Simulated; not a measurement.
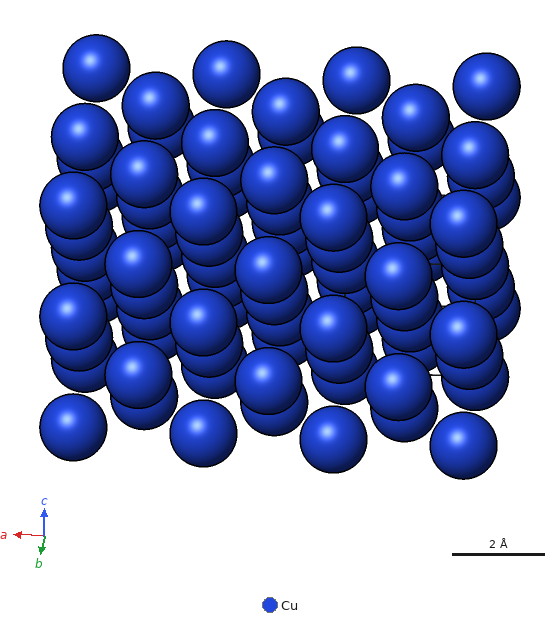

**Figure 1.** The structure as given in the input (spheres-only view of the cell 4 times as large as that of the calculation, set on its symmetry axes, repeated 3 × 2 × 2, seen at an oblique angle).

## Geometry relaxation of Cu

System: Cu (1 atom in the cell).
Method: DFT, PBE, PAW with the program's default frozen-core files, scalar-relativistic, no spin polarisation.

The structure was built on a prototype by a generator; it need not be a known phase. Its volume is 0.49 times that of the source entry. It belongs to a series of runs on one base structure; here: fcc relaxed under pressure, PAW files.

What the program printed:
```
Engine: dft, x86_64-unknown-linux-gnu
Pseudopotentials: kind: paw
Pseudopotential: Cu, paw, valence charge 19, recommended cutoff 420 eV (normal), Cu.paw
Functional definition: PBE
  parameter kappa = 0.804
  parameter beta = 0.06672455060314922
  exchange = pbe_x(kappa = kappa, mu = beta*pi^2/3)
  correlation = pbe_c(beta = beta)
Crystal: 1 atoms, lattice volume = 5.808 Å³
Basis set: ecut = 420 eV, 113 PW (Γ), exchange–correlation on 30×30×30 points (8 copies of the dense FFT grid, shifted against one another)
Bands: 14, of which v1, the nominal top of the filled ones, is band 10 counted from 1 (9 counted from 0)
Symmetry: 48 space group operations
Space group: Fm-3m (ITA 225), of the structure as read, at distance tolerance 1.8e-5 Å
k-points: 364 of 12167
Non-local potential: Cu, projectors of the file, l = 0: 3, l = 1: 2, l = 2: 3, l = 3: 1
PAW form: soft (Blöchl's): semilocal exchange-correlation on the pseudo side does not see the compensation charge
PAW one-centre angular grid: Cu, 590 points (default); XC on 64 Gauss nodes
Initial density: superposition of atomic densities (neutral atoms: chi_scale 0, normalization atom), corrected by the library's trained network
Initial wavefunctions: pseudopotential atomic-orbital guess
Functional: x = pbe(κ = 0.804, μ = 0.2195149727645171), c = pbe(β = 0.06672455060314922)
SCF iter   1: F=—  HF=-6619.454786 eV  |F-HF|=—  |Δ(HF+E_count)|=         —  Δρ=3.84e-2  dr2=3.92e-2  ethr=1.77e-3  ⟨swp⟩=5.7  Hψ=28796  notcnv=0
preconditioner: auto → none  [metal: Δε(μ)=0.046 eV  Ē_g=28.181 eV  σ=0.080 eV  W_gap=0.14  n_scr=0 (ndim 8)  ℏωp=51.1 eV  f_vac=0.000  D(μ)=0.17/eV (n_scr^D=0)]
SCF iter   2: F=—  HF=-6619.452253 eV  |F-HF|=—  |Δ(HF+E_count)|=   2.53e-3  Δρ=1.96e-2  dr2=9.54e-3  ethr=2.06e-4  ⟨swp⟩=2.7  Hψ=12012  notcnv=0  defer=98
SCF iter   3: F=—  HF=-6619.446693 eV  |F-HF|=—  |Δ(HF+E_count)|=   5.56e-3  Δρ=5.11e-3  dr2=6.90e-4  ethr=5.02e-5  ⟨swp⟩=2.6  Hψ=9513  notcnv=0  defer=98
SCF iter   4: F=—  HF=-6619.448116 eV  |F-HF|=—  |Δ(HF+E_count)|=   1.42e-3  Δρ=7.32e-4  dr2=1.23e-5  ethr=3.63e-6  ⟨swp⟩=2.2  Hψ=7974  notcnv=0  defer=98
SCF iter   5: F=—  HF=-6619.448113 eV  |F-HF|=—  |Δ(HF+E_count)|=   2.12e-6  Δρ=6.90e-5  dr2=1.04e-7  ethr=6.47e-8  ⟨swp⟩=2.5  Hψ=8710  notcnv=0  defer=98
SCF iter   6: F=-6619.448113 eV  HF=-6619.448113 eV  |F-HF|=4.75e-10  |Δ(HF+E_count)|=   5.23e-8  Δρ=6.43e-6  dr2=8.40e-10  ethr=5.26e-10  ⟨swp⟩=11.2  Hψ=38917  notcnv=0
SCF 1 converged in 6 iterations: F = -6619.448113 eV  dr2 = 8.40e-10
  Residual-converged pass: ⟨swp⟩=1.0  Hψ=6564  notcnv=0  max |occ|·‖R‖ = 7.1e-9 eV (tolerance 1.0e-8 eV)  dr2=8.40e-10  dr2_onsite=4.16e-10  max |Δocc| = 2.5e-10
  greatest PAW one-centre occupation: 1.000 electrons in one spin orbital (limit 2), on the Cu atom at site 0 (counted from 0), in its partial waves of l = 0
relax step   1: F+E_penalty+E_count = -6619.44811346 eV  Δ(F+E_penalty+E_count) = +0.000e0 eV  max|allowed force component| = 0.000e0 eV/Å  Δτ_max = 0.0000 Å  P = +599.724 GPa  Ω = 5.808 Å³  (6 SCF iters, dr2 threshold 1.00e-7 eV, accepted)
Initial density: handed on by an earlier stage of this run
Initial wavefunctions: pseudopotential atomic-orbital guess (no wavefunctions were taken with the density)
iter 1 solved again at ethr=9.04e-10 eV; its pass at ethr=3.10e-3 eV (dr2=1.72e-7 eV) is discarded
SCF iter   1: F=—  HF=-6619.448114 eV  |F-HF|=—  |Δ(HF+E_count)|=         —  Δρ=6.62e-6  dr2=8.95e-10  ethr=9.04e-10  ⟨swp⟩=5.1  Hψ=48224  notcnv=0
preconditioner: auto → none  [metal: Δε(μ)=0.030 eV  Ē_g=28.071 eV  σ=0.080 eV  W_gap=0.09  n_scr=0 (ndim 8)  ℏωp=51.1 eV  f_vac=0.000  D(μ)=0.18/eV (n_scr^D=0)]
SCF iter   2: F=-6619.448113 eV  HF=-6619.448113 eV  |F-HF|=2.43e-10  |Δ(HF+E_count)|=   2.80e-7  Δρ=1.24e-6  dr2=4.75e-11  ethr=1.89e-12  ⟨swp⟩=7.1  Hψ=34134  notcnv=0
SCF 2 converged in 2 iterations: F = -6619.448113 eV  dr2 = 4.75e-11
relax step   2: F+E_penalty+E_count = -6619.44811346 eV  Δ(F+E_penalty+E_count) = -7.913e-11 eV  max|allowed force component| = 0.000e0 eV/Å  Δτ_max = 0.0000 Å  P = +599.725 GPa  Ω = 5.808 Å³  stress off target by 2.75e-1 GPa  SCF on the basis re-selected at this cell (its energy is not comparable with the rows above)  (2 SCF iters)
```

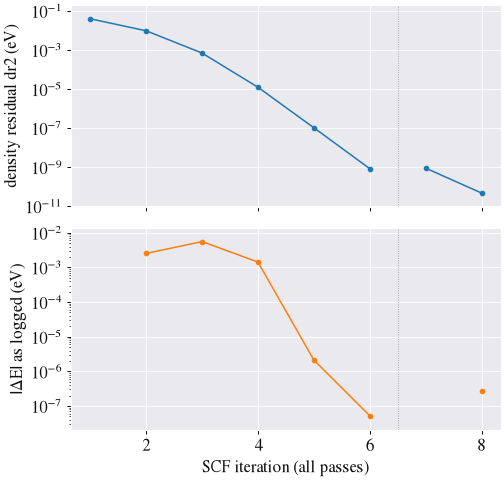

**Figure 2.** Convergence of the self-consistent field: density residual dr2 and size of the energy change against the SCF iteration. The dotted lines part the SCF passes of the relaxation: geometry steps, rejected trials and re-solves on a re-selected basis. The passes take 6 and 2 iterations.

```
basis re-selected at this cell: Δ(F+E_penalty+E_count) = -7.913e-11 eV, ΔP = +0.001 GPa vs the last step (what re-selecting the basis moved, of the pressure what is left beyond the Pulay correction that the steps carried, after the strain that the cell walked since its last selection, with what the two solves' SCF thresholds leave and, on support functions, any second-order correction that the steps lacked; it is no measure of the basis error at this ecutwfc). This SCF's stress stands 2.75e-1 GPa from its target on what of the cell is left free (relax.cell.stress_tol is 3.00e-1 GPa) and its largest allowed force component is 0.00e0 eV/Å (relax.f_tol is 5.00e-3 eV/Å): within both
SCF converged after 2 iterations
Free energy (F): -6619.448113 eV
Harris-Foulkes:  -6619.448113 eV  (|F-HF|=2.43e-10)
Internal energy: -6619.444450 eV  (E = F + TS)
E sigma→0 (E₀):  -6619.446282 eV
Entropy (-TS):   -0.003663 eV (-3.663 meV/atom)
Fermi energy:    39.686438 eV
--- Per-component energies (eV) ---
  E_band       = 5.416829
  E_kinetic    = 317.067396
  E_local      = -2667.356913  (includes V_loc(G=0)·N_el)
  E_nonlocal   = 402.916402
  E_hartree    = 1267.222370
  E_xc         = -97.009148
  E_vxc        = -125.714199  (∫ρ·V_xc dr)
  E_paw        = -1665.899552  (= ΣΔE_a)
  E_vpaw       = -455.941273  (= ΣTr[D̂ρ^β])
  E_aug_tail   = 0.000305  (compensation charges beyond the density's cutoff)
  E_ewald      = -4176.385310
  E_smearing   = -0.003663  (= −TS)
  E_closure    = 0.000000  (closes the sum)
  Σ components = -6619.448113   (vs F -6619.448113, Δ=0.00e0)
--- Forces (eV/Å), atoms counted from 1 ---
  atom   1  Cu     0.00000000     0.00000000     0.00000000
  max |Σ_I F_I| component: 1.23e-31 eV/Å
--- Stress (GPa, compression-positive) ---
      599.724949      -0.000000       0.000000
        0.000000     599.724949      -0.000000
        0.000000      -0.000000     599.724949
  P = ⅓ Tr σ = 599.7249 GPa (5997.249 kbar)
--- Band table (eV; the first three rows and the last of 364) ---
  k-point 0: bands = ["-76.4720", "-33.0710", "-33.0710", "-33.0710", "22.9133", "32.3623", "32.3623", "32.3623", "34.8366", "34.8366", "66.5699", "75.1982", "75.1982", "75.1982"]
  k-point 1: bands = ["-76.4661", "-33.0968", "-33.0742", "-33.0742", "23.0323", "32.3142", "32.4004", "32.4004", "34.8171", "34.8171", "66.5410", "73.8445", "75.1493", "75.1493"]
  k-point 2: bands = ["-76.4487", "-33.1724", "-33.0836", "-33.0836", "23.3836", "32.1795", "32.5057", "32.5057", "34.7681", "34.7681", "66.3240", "71.4590", "75.0198", "75.0198"]
  k-point 363: bands = ["-76.0472", "-33.9641", "-33.9190", "-33.5563", "28.9940", "30.7474", "31.2125", "34.6172", "36.9372", "49.0229", "49.4392", "52.5675", "56.5664", "78.1563"]
--- Relaxed structure (1 steps of the walk, 1 accepted, 1 SCFs on fresh bases) ---
  F+E_penalty+E_count = -6619.44811346 eV   max|allowed force component| = 0.000e0 eV/Å   (the final SCF, on the basis selected at the relaxed cell)
  cell:  # Å, volume = 5.8077 Å³
    - [0.0, 1.4266739331, 1.4266739331]
    - [1.4266739331, 0.0, 1.4266739331]
    - [1.4266739331, 1.4266739331, 0.0]
  atoms:
    - { symbol: Cu, position: [0.0, 0.0, 0.0] }
```

File rho_z.tsv:
```
# z_ang	rho[e/angstrom^3]
# format = dft-planar-average/11
# lattice	0.000000000	1.426673933	1.426673933
# lattice	1.426673933	0.000000000	1.426673933
# lattice	1.426673933	1.426673933	0.000000000
# sites	1
# site	29	0.000000000	0.000000000	0.000000000
0.000000	7.609422e0
0.134508	6.900720e0
0.269016	5.220235e0
0.403524	3.439441e0
0.538032	2.119957e0
0.672541	1.338430e0
0.807049	9.396516e-1
0.941557	7.732465e-1
1.076065	7.732465e-1
1.210573	9.396516e-1
1.345081	1.338430e0
1.479589	2.119957e0
1.614097	3.439441e0
1.748605	5.220235e0
1.883114	6.900720e0
```

Trajectory as extended XYZ (Å, eV, eV/Å), 2 frames, from step=1 to step=2:
```
1
Lattice="0.0000 1.4267 1.4267 1.4267 0.0000 1.4267 1.4267 1.4267 0.0000" Properties=species:S:1:pos:R:3:forces:R:3 step=1 energy=-6619.44811 pressure_GPa=599.72
Cu    0.0000    0.0000    0.0000    0.0000   0.0000   0.0000
1
Lattice="0.0000 1.4267 1.4267 1.4267 0.0000 1.4267 1.4267 1.4267 0.0000" Properties=species:S:1:pos:R:3:forces:R:3 step=2 energy=-6619.44811 pressure_GPa=599.72
Cu    0.0000    0.0000    0.0000    0.0000   0.0000   0.0000
```

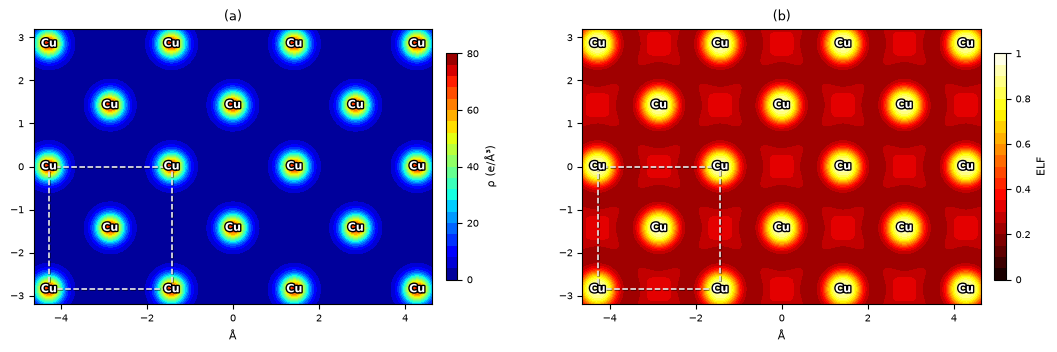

**Figure 3.** (a) valence electron density; (b) ELF on the (100) plane of the conventional cell. Atoms in the plane: Cu. Cu–Cu (2.02 Å): ρ at the midpoint is about 0.79 e/Å³; the ELF is about 0.25 at the midpoint (no localised pair between them). Away from the nuclei the density in this plane falls to 0.48 e/Å³ at its lowest. The strong features right at Cu lie inside the PAW spheres (semicore, d or f shells) and say nothing about bonding. The fields are those of the smooth PAW valence density.

The run was set up as follows.

Input:
```yaml
crystal:
  lattice:
    - [0.0, 1.4266739331, 1.4266739331]
    - [1.4266739331, 0.0, 1.4266739331]
    - [1.4266739331, 1.4266739331, 0.0]
  atoms:
    - { symbol: Cu, position: [0.0, 0.0, 0.0] }
kpoints:
  mp_grid: { grid: [23, 23, 23] }
scf:
  occupations: { method: fermi_dirac, width: 0.08 }
hamiltonian:
  xc: pbe
  pseudopotentials: { kind: paw }
output:
  forces: true
  stress: true
  eigenvalues: true
  write_density: true
  write_potential: true
  elf: true
  volumetric_format: npy
relax:
  f_tol: 0.005
  max_steps: 40
  cell: { p_target: 600.0, stress_tol: 0.3 }
```

Command:
```bash
dft run input.yaml --threads 1 --pin off --max-ram 3584MiB --backend cpu --events-out ev --progress --plain --runs-dir out
```

Results in brief:

| quantity | value |
| --- | --- |
| outcome | converged |
| space group (tolerance 0.01 Å) | Fm-3m (225) |
| electrons treated | 19 |
| free energy | −6619.4481 eV |
| Fermi energy | 39.686 eV |
| pressure | 599.72 GPa |
| final volume | 5.81 Å³ |
| largest force (length of the vector) at the end | under 0.001 eV/Å |
| final cell | a = 2.018 Å, b = 2.018 Å, c = 2.018 Å, α = 60.00°, β = 60.00°, γ = 60.00° |
| hardware | 1 thread of AMD EPYC (Zen 3), 32 GiB of memory available, shared host |
| wall time | 5.3 s |
| peak memory | 0.37 GiB |

Remarks:

The cell was relaxed to the target pressure of the input; what is minimised is then the enthalpy E + pV.
